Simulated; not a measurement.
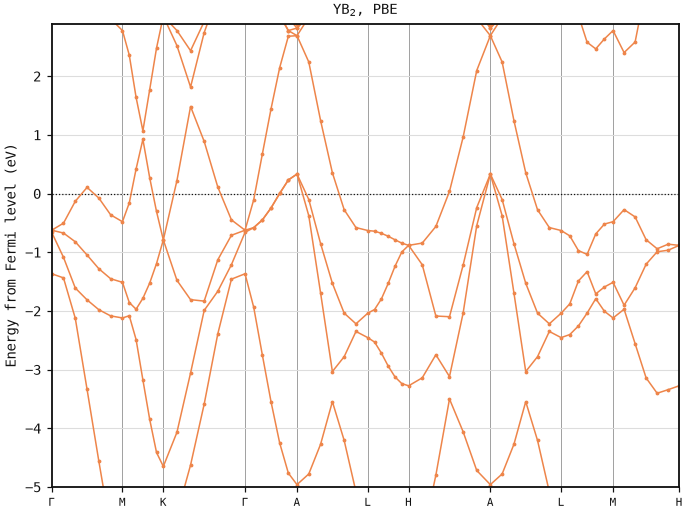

What does this figure show?

Band structure of YB2, space group P6/mmm, 3 atoms in the cell, a structure borrowed from another compound. Computed with an electronic-structure code: DFT with PBE, PAW plane waves, no spin polarisation, 12×12×9 k mesh, 420 eV cutoff. Energies are counted from the Fermi level. The path runs straight from each named point to the next. The path has few k points, so lines between them are rough.

A metal: bands cross the Fermi level along this path. At M the nearest levels lie 0.48 eV below and 2.78 eV above the Fermi level.

The structure was built from a prototype or by substitution, so it need not be a known phase. The cell is at −8 GPa in this functional.

Cost: the run behind this (3 atoms in its input) took 19 s (wall time) on one thread (processor not recorded). The program was a development build.
